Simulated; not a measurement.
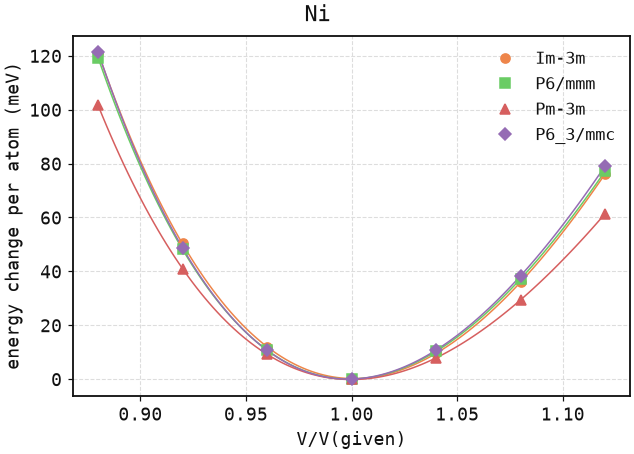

Plotted: energy change per atom against V/V(given), with one curve for each structure, for Ni. Each energy curve has its own zero, so the curves don't rank the structures.

Calculation: plane-wave DFT, scalar-relativistic PAW made under PBE with cores redone for the functional, no dispersion; the given relaxed cell is scaled uniformly, energy at zero smearing counts from the unscaled cell, pressure at the given Fermi-Dirac smearing is positive in compression. Level: PBE, spin-polarised.

```
       setting    value
   wave cutoff   420 eV
smearing width  0.05 eV
```

Settings that differ: Im-3m: k mesh 18×18×18; P6/mmm: k mesh 10×10×15; Pm-3m: k mesh 15×15×15; P6_3/mmc: k mesh 16×16×5; V(given) differs: Im-3m 10.98 Å³/atom, P6/mmm 11.12 Å³/atom, Pm-3m 12.62 Å³/atom, P6_3/mmc 10.91 Å³/atom.

Caveats: search for a lower magnetic state is off.

The computed values:

Im-3m:
| V/V(given) | energy change per atom (meV) |
| --- | --- |
| 0.88 | 121 |
| 0.92 | 51 |
| 0.96 | 12 |
| 1.00 | 0 |
| 1.04 | 10 |
| 1.08 | 36 |
| 1.12 | 76 |

P6/mmm:
| V/V(given) | energy change per atom (meV) |
| --- | --- |
| 0.88 | 119 |
| 0.92 | 48 |
| 0.96 | 11 |
| 1.00 | 0 |
| 1.04 | 10 |
| 1.08 | 37 |
| 1.12 | 77 |

Pm-3m:
| V/V(given) | energy change per atom (meV) |
| --- | --- |
| 0.88 | 102 |
| 0.92 | 41 |
| 0.96 | 9 |
| 1.00 | 0 |
| 1.04 | 8 |
| 1.08 | 29 |
| 1.12 | 61 |

P6_3/mmc:
| V/V(given) | energy change per atom (meV) |
| --- | --- |
| 0.88 | 121 |
| 0.92 | 49 |
| 0.96 | 11 |
| 1.00 | 0 |
| 1.04 | 11 |
| 1.08 | 38 |
| 1.12 | 79 |

Cost: 28 timed runs behind this (PBE equation of state) took 6.9 to 51 s of wall time each (median 26 s), on one thread of Intel Xeon Platinum 8259CL (Skylake/Cascade Lake). Launch command: `dft run input.yaml --threads 1 --pin off --max-ram 3584MiB --backend cpu --events-out ev --progress --plain --runs-dir out`. The hosts were shared, and the program was a development build.
